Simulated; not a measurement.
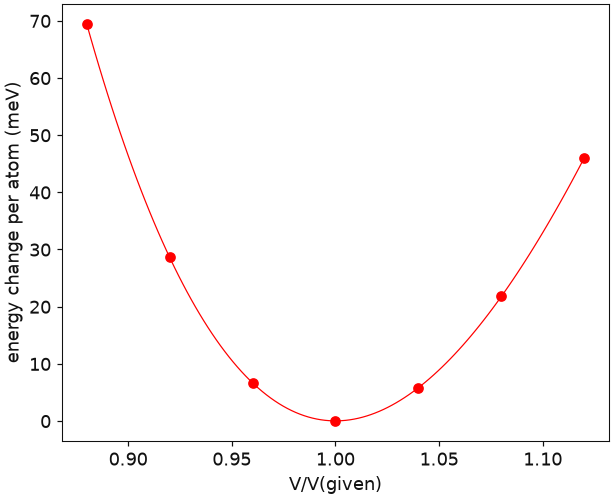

The plot gives the computed energy change per atom against V/V(given).

Calculation: plane-wave DFT, scalar-relativistic PAW made under PBE with cores redone for the functional, no dispersion; the given relaxed cell is scaled uniformly, energy at zero smearing counts from the unscaled cell, pressure at the given Fermi-Dirac smearing is positive in compression. Level: BLYP, no spin polarisation.

Q: For which of these solids was it computed?
A. Sb, Fd-3m (No. 227), 45.9 Å³/atom
B. La, P6/mmm (No. 191), 40.0 Å³/atom
C. Ca, P6_3/mmc (No. 194), 42.7 Å³/atom

A: A, Sb: energy change per atom from 0.00 meV to 69.47 meV, V0 45.89 Å³/atom, B0 27.1 GPa. The others give: La, energy change per atom from 0.00 meV to 51.52 meV, V0 39.83 Å³/atom, B0 26.6 GPa; Ca, energy change per atom from 0.00 meV to 36.17 meV, V0 42.67 Å³/atom, B0 15.9 GPa.

Cost: 21 timed runs behind this (BLYP equation of state; inputs of 2 to 4 atoms) needed 1.6 to 9.6 s of wall time each (median 5.1 s), on 2 threads of Arm Neoverse V1 (where recorded). Some hosts were shared, and the program was a development build.
